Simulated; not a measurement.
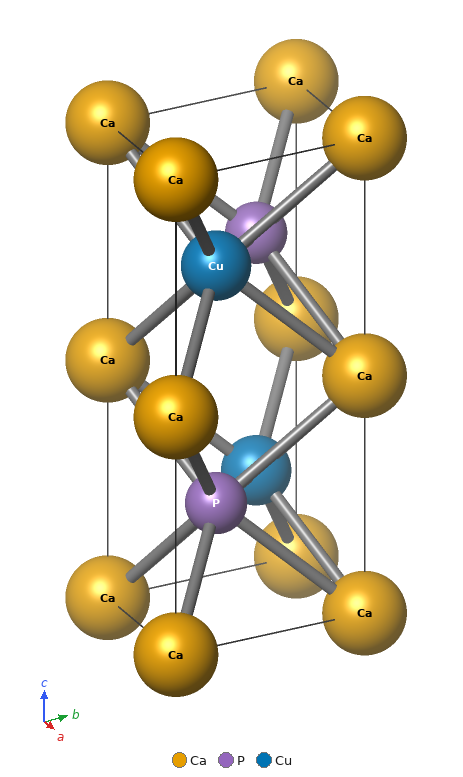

Ball-and-stick drawing of the structure, looking slightly off an axis. The frame is the conventional unit cell; atoms at its boundary are shown with their periodic copies. Cell: a = 4.26 Å, b = 4.26 Å, c = 7.79 Å, α = 90.00°, β = 90.00°, γ = 120.00°.

Provenance: a generated cell, made by putting these elements into a known structure type (the compound may or may not exist in this form); not relaxed. It was run through an electronic-structure code as a DFT input.

In words:

The structure is one of CaCuP. The atoms follow space group P6_3/mmc (No. 194); the Bravais lattice is primitive hexagonal. Type of structure: ZrBeSi type. Content of the cell: 2 Ca, 2 Cu, 2 P (Z = 2). The coordination shell of Ca holds six P and six Cu (about 3.1 Å to P, 3.1 Å to Cu). The coordination shell of P holds six Ca and three Cu (about 3.1 Å to Ca, 2.5 Å to Cu). About every Cu there are six Ca and three P (about 3.1 Å to Ca, 2.5 Å to P). With all bonds counted the structure is a three-dimensional framework. Leaving out the bonds to Ca, what remains is CuP layers parallel to (001).

Method used: DFT, PAW plane waves, PBE. It ran with 420 eV cutoff, a 7×7×4 k-point grid, cold smearing of 0.011 eV, no spin polarisation.

Classify it as metallic or gapped, with the value.

A semiconductor at this level, with a gap of 0.34 eV on the k-mesh.

Predict the Bader charges.

Ca +1.41 e; Cu -0.08 e; P -1.33 e.

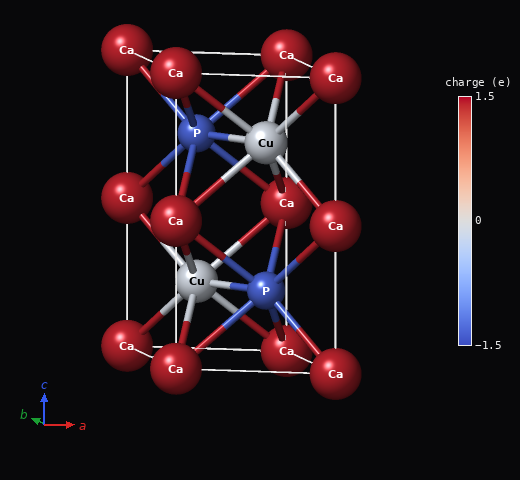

The atoms coloured by those charges. The run's cell of 6 atoms is drawn.

Does the calculation find this structure at rest?

No. All forces vanish to within 0.01 eV/Å. The pressure is -6.6 GPa, so the cell would contract. The stress isn't hydrostatic: its largest component is 9.1 GPa in size.

Timing: the run behind this (6 atoms in its input) took 56 s (wall time) on one thread (processor not recorded). The program was a development build.
